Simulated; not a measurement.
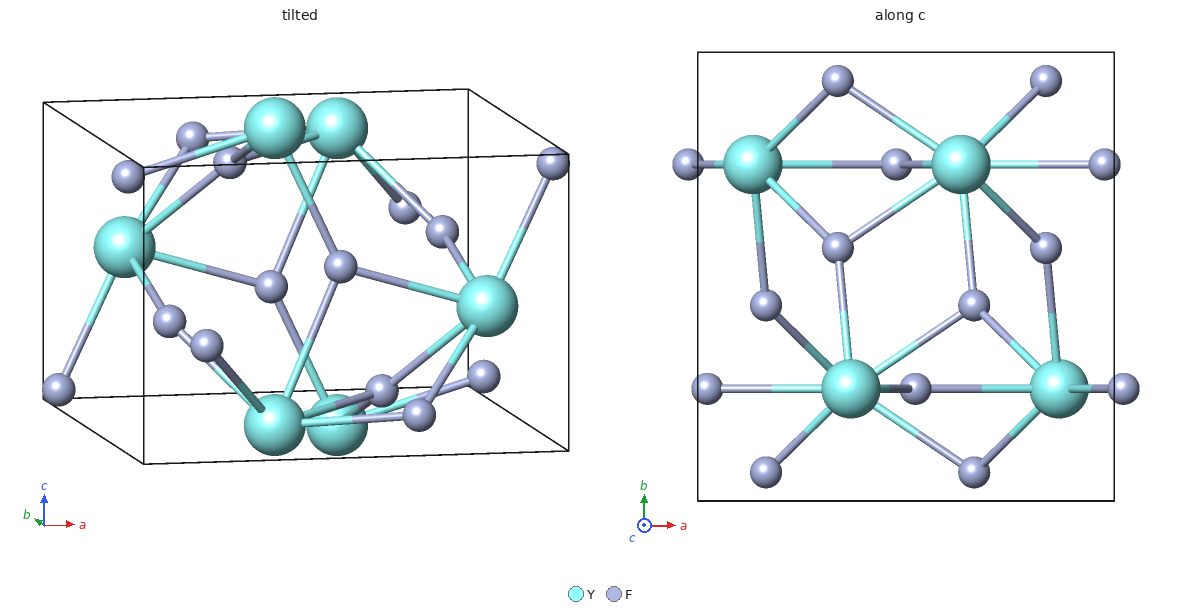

Structure drawing (ball-and-stick), viewed slightly off an axis and along the c axis. The conventional unit cell is outlined; an atom on or near a face, edge or corner is repeated at each equivalent position. Cell: a = 6.51 Å, b = 7.02 Å, c = 4.49 Å, α = 90.00°, β = 90.00°, γ = 90.00°.

The structure is a generated cell, made by putting these elements into a known structure type (the compound may or may not exist in this form); no relaxation was done. The program was used for an electronic-structure calculation on it.

Describe the crystal.

Answer. The material is YF$_{3}$. Its lattice is primitive orthorhombic, its space group Pnma (No. 62). With Z = 4, the cell contains 4 Y, 12 F. Y bonds to nine F at about 2.3 to 2.6 Å. Each F atom is coordinated by three Y at about 2.3 to 2.6 Å. The bonds build a three-dimensional framework.

Theory: DFT, PAW plane waves, r2SCAN. Numerical settings: a kinetic-energy cutoff of 500 eV, a 4×4×6 sampling of the Brillouin zone, Fermi-Dirac smearing of 0.1 eV, no spin polarisation.

Does it come out as a metal, or with a gap?

Answer. An insulator at this level, with a gap of 8.26 eV on the k-mesh.

What are the atomic charges by Bader's partition?

Answer. Y +2.45 e; F -0.82 e.

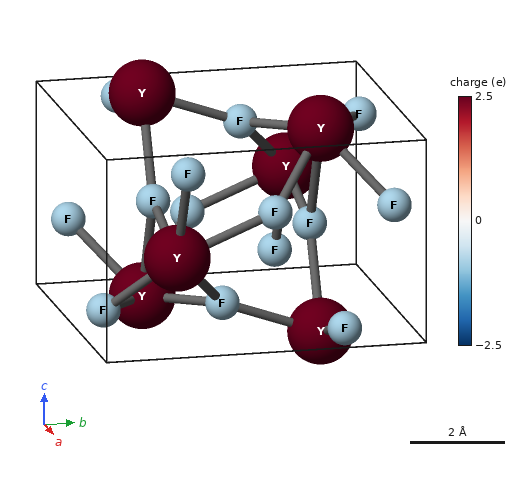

The atoms coloured by those charges. The run's cell of 16 atoms is drawn.

Is the structure in equilibrium?

Answer. No. The largest force is 0.13 eV/Å, on F. The pressure is -8.1 GPa, so the cell would contract.

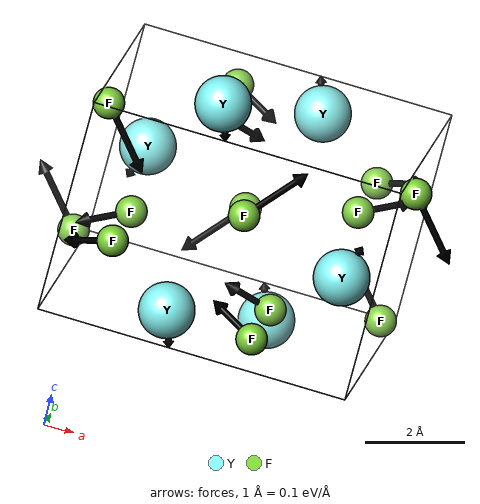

The forces as arrows. The run's cell of 16 atoms is drawn.

Cost: the run behind this (16 atoms in its input) needed 2.9 min (wall time) on one thread (processor not recorded). The program was a development build.
